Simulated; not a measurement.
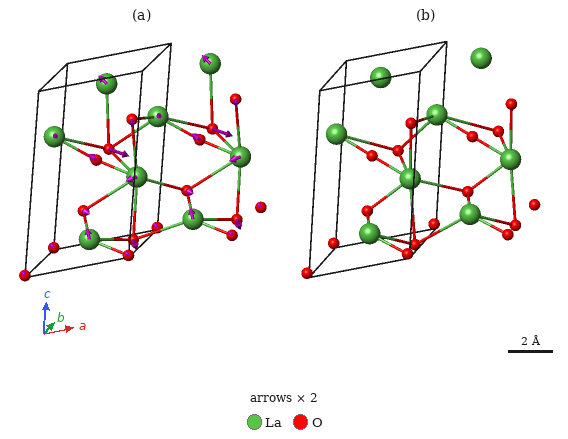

The structure of crystalline La2O3 (a generated structure, set up in P1) (coarse preliminary run) before (left) and after (right) a relaxation, at one scale. The purple arrows give the displacements (the part carried along by the change of the cell is left out), 2 times their true length.

Style: ball-and-stick. Shown: the cell of the calculation, reduced to other axes, repeated 2 × 1 × 1 with one cell outlined, slightly off an axis. Lengths and directions refer to the drawn axes.

These are results of DFT PBE, scalar-relativistic, plane waves, PAW, not measurements. Set-up: plane-wave cutoff 420 eV; k-point mesh 6 × 6 × 6; occupations gaussian; smearing width 0.2 eV; no spin polarisation; cell and atoms relaxed; force threshold 0.025 eV/Å; at most 60 steps.

### What changed between the two?

The run was cut off at its time limit before the relaxation converged, so the last structure is only a point on the way. An O atom moves most relative to the cell: 0.52 Å along [3 0 −1]. By element the largest moves are O 0.52 Å, La 0.29 Å. The volume changes by −2.7 %, with a 4.955 → 4.800 Å (−3.1 %), b 5.037 → 5.032 Å (−0.1 %), c 8.602 → 8.625 Å (+0.3 %), α 73.7° → 71.7°, β 75.0° → 75.7°, γ 61.1° → 62.2°. Near-neighbour distances that change, for instance: La–O 3.666 → 2.932 Å, La–O 3.073 → 2.568 Å, La–O 3.020 → 2.554 Å, La–La 3.949 → 3.496 Å. New near contacts form: La–O (3.67 → 2.93 Å). Among the angles between lasting bonds that change: La–O–La 119.4° → 137.3°, La–O–La 129.5° → 111.8°, La–O–La 86.8° → 70.4°. The space group stays P1 (No. 1). After 3 geometry steps the energy has fallen by 441 meV per atom. Largest force component: 3.7 eV/Å at the start, 2.9 eV/Å at the end. Pressure: −2.48 GPa at the start and 3.44 GPa at the end.

Cost: the PBE cell relaxation behind this (10 atoms in its input) was stopped at its time limit after 8.8 min of wall time on one thread of Intel Xeon Platinum 8488C (Sapphire Rapids), with a peak memory of 0.97 GiB. Command: `dft run input.yaml --threads 1 --pin off --max-ram 2560MiB --backend cpu --events-out ev --progress --plain --runs-dir out`. The host was shared, so the time is rough. The program was a development build.
